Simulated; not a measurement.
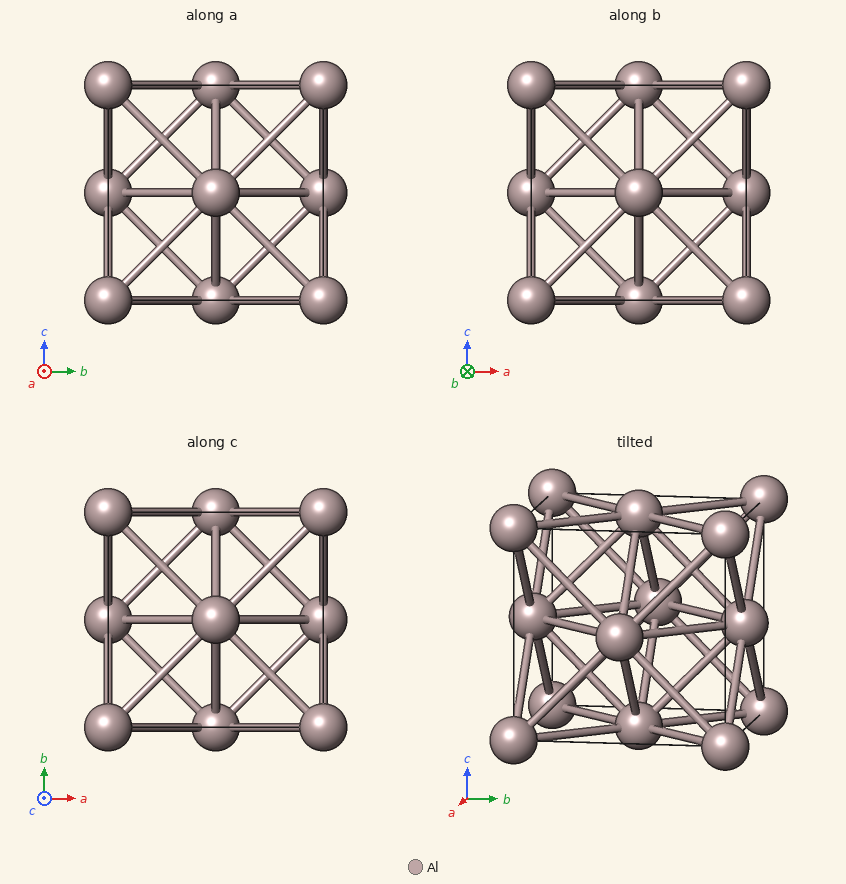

Ball-and-stick representation of a periodic structure, projected along the a axis, along the b axis, along the c axis and slightly off an axis. The conventional unit cell is outlined; an atom on or near a face, edge or corner is repeated at each equivalent position.

Lattice parameters: a = 4.040 Å, b = 4.040 Å, c = 4.040 Å, α = 90.00°, β = 90.00°, γ = 90.00°. Put a along x and b in the xy plane.

Write down what is shown as a POSCAR file.

```
Al
1.0
     4.040    0.000    0.000
     0.000    4.040    0.000
     0.000    0.000    4.040
Al
4
Direct
  0.0000 0.0000 0.0000
  0.0000 0.5000 0.5000
  0.5000 0.0000 0.5000
  0.5000 0.5000 0.0000
```

The initial geometry was a structure type filled with this element by a generator (whether the element takes this form wasn't checked). It was relaxed with DFT, PBE, PAW with the program's earlier generated frozen-core files (soft_1), scalar-relativistic.

Cost: the run behind this took 7.9 s of wall time on one thread of Arm Neoverse V1, with a peak memory of 0.28 GiB. The host was shared, so the time is rough. The program was a development build.
